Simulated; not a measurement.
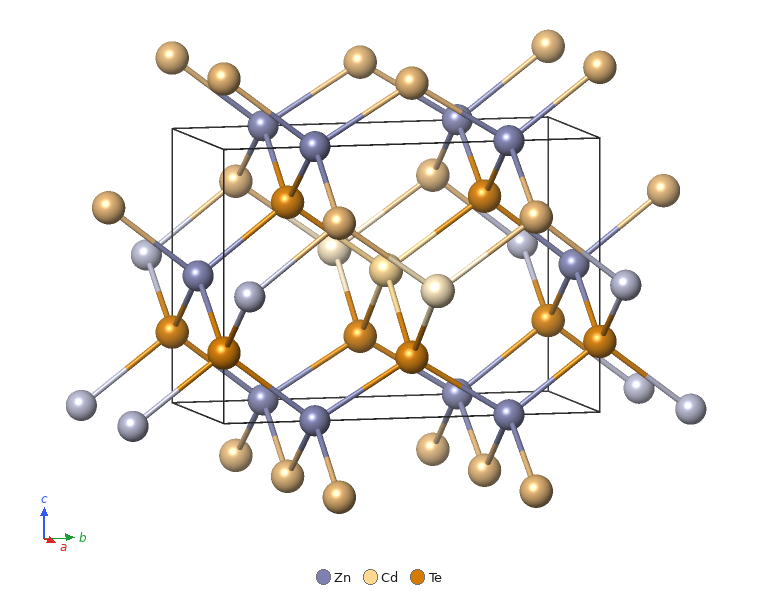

The crystal in a ball-and-stick representation, seen slightly off an axis. Atoms at the boundary of the conventional unit cell (the box) are drawn once for each face, edge or corner they touch. Bonded atoms from the next cells complete the picture, in fainter colours.

Zn3CdTe4, space group Pmm2 (No. 25), a = 4.44 Å, b = 8.90 Å, c = 6.29 Å, α = 90.00°, β = 90.00°, γ = 90.00°.

Theory: DFT PBE, scalar-relativistic, plane waves, PAW. Numerical settings: wavefunction cutoff 420 eV, a 6×4×4 k-point grid, Gaussian smearing of 0.02 eV, no spin polarisation.

Metal or not?

Answer. A semiconductor at this level, with a gap of 0.87 eV, direct.

Provenance: a structure type filled with these elements by a generator (whether the compound takes this form wasn't checked). Earlier steps of the study, as a rule a relaxation of our own, may have changed the cell and positions, so they can lie some per cent off the listed ones. An electronic-structure calculation with the program was run on it.

Run time: the run behind this (8 atoms in its input, 3 SCF iterations) needed 30 s on 4 threads of Intel Xeon 6975P-C (Granite Rapids), with a peak memory of 1.1 GiB. The host was shared, so the time is rough. The program was a development build.
